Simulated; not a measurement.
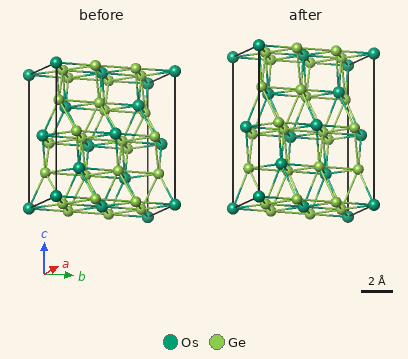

The structure of a crystal of Ge2Os (a generated structure, set up in Fddd) before (left) and after (right) a relaxation, at one scale.

A ball-and-stick model of the conventional cell (4 times the calculation's cell), seen from a free direction. Lengths and directions refer to the drawn axes.

All numbers below come from DFT, PAW plane waves, r2SCAN.

Input file:
```yaml
crystal:
  lattice:
    - [0.0, 4.756838, 0.0]
    - [0.0, -2.378419, 4.389036]
    - [4.135639, 2.378419, 0.0]
  atoms:
    - { symbol: Os, position: [0.0, 0.0, 0.0] }
    - { symbol: Os, position: [0.25, 0.5, 0.5] }
    - { symbol: Ge, position: [0.67, 0.0, 0.66] }
    - { symbol: Ge, position: [0.33, 0.0, 0.34] }
    - { symbol: Ge, position: [0.58, 0.5, 0.84] }
    - { symbol: Ge, position: [0.92, 0.5, 0.16] }
  symmetry: { tolerance: 0.0003 }
kpoints:
  mp_grid: { grid: [5, 5, 5], shift: [0, 0, 0] }
magnetization:
  spin_polarized: false
scf:
  occupations: { method: gaussian, width: 0.05 }
hamiltonian:
  pseudopotentials: { kind: paw }
  xc: r2scan
basis:
  ecutwfc: 500
output:
  forces: true
  stress: true
  eigenvalues: true
relax:
  max_steps: 40
  cell: {}
```

Command:
```bash
dft run input.yaml --threads 1 --pin off --max-ram 2560MiB --backend cpu --events-out ev --progress --plain --runs-dir out
```

### Summarise the run.

No atom moves by more than 0.005 Å relative to the cell. The volume changes by +5.2 %, with a 4.757 → 4.559 Å (−4.2 %), b 8.271 → 8.002 Å (−3.3 %), c 8.778 → 9.954 Å (+13.4 %). Among the contacts that change: Os1–Ge5 2.582 → 2.811 Å, Ge3–Ge5 2.605 → 2.831 Å, Ge3–Ge4 2.722 → 2.613 Å, Os1–Ge3 2.763 → 2.656 Å. The space group stays Fddd (No. 70). Over 7 accepted moves (9 points after the start) the energy falls by 0.797 eV per cell of the calculation. Largest force component: 0.11 eV/Å at the start, under 0.0001 eV/Å at the end. The pressure goes from 10.56 to 0.00 GPa. At 2 points the geometry stayed and the basis and grid were re-selected for the new cell (energy shift of 4.1 meV per cell of the calculation at most each time).

The run behind this (6 atoms in its input) needed 3.1 min on one thread of Arm Neoverse V1. The host was shared, so the time is rough. The program was a development build.
